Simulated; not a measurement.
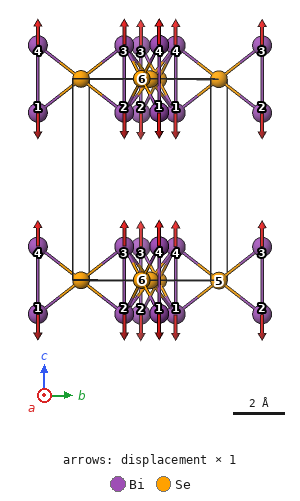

A relaxation of crystalline Bi4Se3 (a generated structure, set up in P6/mmm) (coarse preliminary run). The starting structure is drawn; red arrows show the displacements (the part carried along by the change of the cell is left out), at their true length.

The picture is a ball-and-stick view of the cell of the calculation, seen from a free direction.

These are results of an electronic-structure code, DFT PBE, scalar-relativistic, plane waves, PAW, not measurements. (plane-wave cutoff 420 eV; k-point mesh 3 × 3 × 2; occupations gaussian; smearing width 0.1 eV; no spin polarisation; cell and atoms relaxed; force threshold 0.04 eV/Å; at most 70 steps)

Question: What happened in the run?

Answer: After 10 accepted moves (12 points after the start) the energy has fallen by 5229 meV per atom. The largest force component goes from 26 to 0.011 eV/Å. Pressure: 75.58 GPa at the start and −0.07 GPa at the end. The SCF was repeated twice at an unchanged geometry on a basis and grid sized afresh for the cell, which shifted the energy by 0.3 meV per atom at most. The largest moves relative to the cell, 1.07 Å, are those of Bi atoms. Se stays in place. The volume changes by +8.1 %, with a = b 5.998 → 6.167 Å (+2.8 %), c 8.023 → 8.205 Å (+2.3 %). Among the contacts that change: Bi–Bi 2.686 → 4.885 Å, Bi–Se 2.191 → 3.022 Å. Bonds break: Bi–Bi (2.69 → 4.88 Å). Bond angles that change, for instance: Bi–Se–Bi 75.6° → 107.8°, Bi–Se–Bi 104.4° → 72.2°, Se–Bi–Se 86.4° → 61.3°. The space group stays P6/mmm (No. 191). Cost: 84 s on 1 thread of Arm Neoverse V2, on a shared host, peak memory 0.53 GiB.

Limits of the set-up: the k-point mesh is coarse for a cell with partly filled bands.
